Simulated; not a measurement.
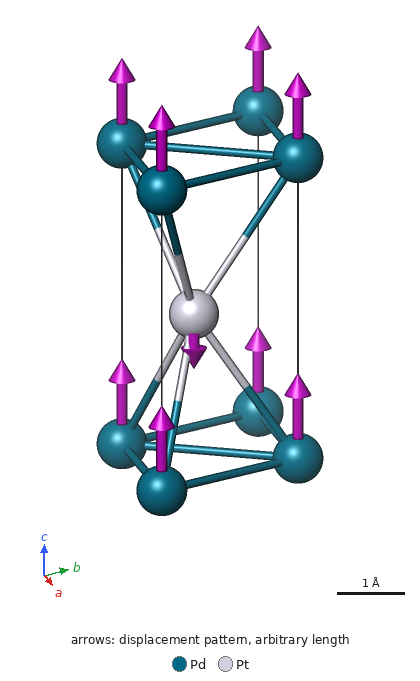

Phonons of solid PdPt (a generated structure), space group P-6m2 (No. 187), at the zone centre. The optical levels lie at 62 (×2), 189 cm⁻¹. One mode is drawn. Displacements are drawn as purple arrows; their common scale and sign are arbitrary. A ball-and-stick model of the cell of the calculation, seen slightly off an axis.

Computed with DFT PBE, scalar-relativistic, plane waves, PAW. Settings: plane-wave cutoff 420 eV; k-point mesh 24 × 24 × 12; occupations fermi dirac; smearing width 0.15 eV; no spin polarisation.

The frequencies depend somewhat on the k-mesh and the smearing.

> To which level does it belong?

The level at 189 cm⁻¹. This is the A₂″ mode, the highest optical level, infrared-active by symmetry. The Pd sublattice moves against the Pt sublattice, along c; the kinetic energy is shared as Pd 65 %, Pt 35 %. The crystal is a metal, so free carriers screen the infrared response.

Time and hardware: the PBE phonon run behind this took 4.2 min of wall time on one thread of Intel Xeon 6975P-C (Granite Rapids), with a peak memory of 1.7 GiB. The host was shared, and the program was a development build.
